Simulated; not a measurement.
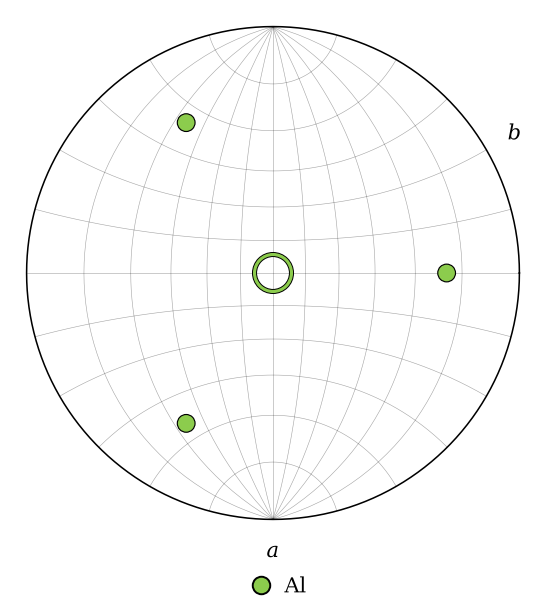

For AlAs, the input geometry of an electronic-structure calculation (not necessarily at equilibrium); the starting structure was generated, so it need not be a known form of this composition: directions from one arsenic atom at (1/3, 2/3, 0.375) to its bonded neighbours, in stereographic projection down c (filled: above the plane of the page or in it, open: below). Symmetry computed with spglib at a tolerance of 0.002 Å; standard conventional cell.

Neighbours are counted up to 2.93 Å for Al.

```
Al As
1.0
     4.00698    0.00000    0.00000
    -2.00349    3.47015    0.00000
     0.00000    0.00000    6.58414
Al As
2 2
Direct
  0.33333 0.66667 0.00026
  0.66667 0.33333 0.50026
  0.33333 0.66667 0.37474
  0.66667 0.33333 0.87474
```

**How many neighbours are there, and at what angles?**

4: 3 Al at 2.46 Å, 1 Al at 2.47 Å. Angles between bonds: 109° (3×), 110° (3×).

**What is the site's symmetry in the crystal?**

Point group 3m (C3v), order 6: one threefold axis, three mirror planes. In No. 186, P6_3mc this is Wyckoff position 2b.

The PBE single point behind this (4 atoms in its input) took 6.3 s on 2 threads (processor not recorded). The program was a development build.
